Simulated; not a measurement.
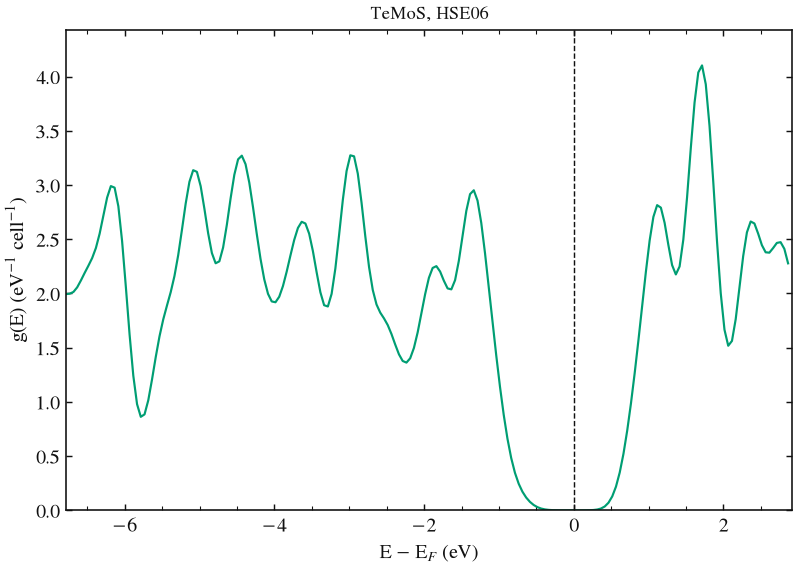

Density of states. Energies are counted from the Fermi level, put mid-gap where there is a gap. The curve is built from the levels of the k mesh with Gaussians 0.4 eV wide, which also blur the band edges.

System: TeMoS (slab), 3 atoms in the cell, 2H monolayer (Janus) type, uniaxial (x) strain −1.5%; a = 3.32 Å, b = 3.36 Å, c = 31.05 Å, α = 90.00°, β = 90.00°, γ = 119.63°.

Level of theory: DFT, HSE06, plane waves, PAW, no spin polarisation, 6×6×1 k mesh, 420 eV cutoff.

**Metal or insulator, going by the density of states?**

There is a gap; over the k points computed it is 1.57 eV (indirect; the smallest direct gap is 1.91 eV).

The atoms aren't at rest in this cell (largest force 0.3 eV/Å), so the relaxed material can differ. Spin-orbit coupling is left out, which matters for Te.

Time and hardware: the HSE06 single point behind this (3 atoms in its input) took 3 min of wall time on 4 threads of Arm Neoverse V2, with a peak memory of 2.6 GiB. The host was shared, and the program was a development build.
